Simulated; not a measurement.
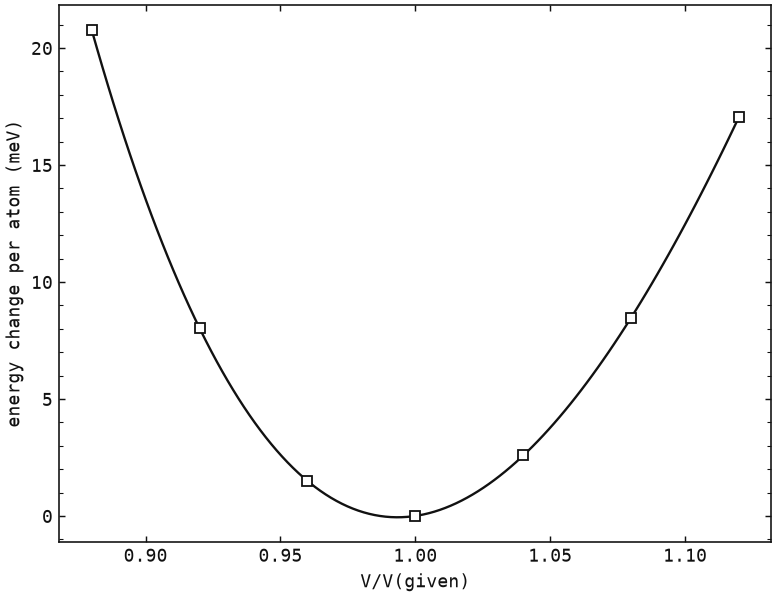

The picture above shows the energy change per atom against V/V(given).

Method: plane-wave DFT, scalar-relativistic PAW made under PBE with cores redone for the functional, no dispersion; the given relaxed cell is scaled uniformly, energy at zero smearing counts from the unscaled cell, pressure at the given Fermi-Dirac smearing is positive in compression. Level: BLYP, no spin polarisation.

Q: For which of these solids was it computed?
A. Rb, P6_3/mmc (No. 194), 95.6 Å³/atom
B. Ca, Im-3m (No. 229), 42.4 Å³/atom
C. Ba, Pm-3m (No. 221), 67.5 Å³/atom

A: C, Ba: energy change per atom from 0.00 meV to 20.78 meV, V0 67.05 Å³/atom, B0 6.2 GPa. The others give: Ca, energy change per atom from 0.00 meV to 33.81 meV, V0 42.29 Å³/atom, B0 15.3 GPa; Rb, energy change per atom from 0.00 meV to 12.23 meV, V0 95.58 Å³/atom, B0 2.32 GPa.

Time and hardware: 21 timed runs behind this (BLYP equation of state) took 0.65 to 11 s of wall time each (median 0.97 s), on 2 threads of Arm Neoverse V2 (where recorded). Some hosts were shared, and the program was a development build.
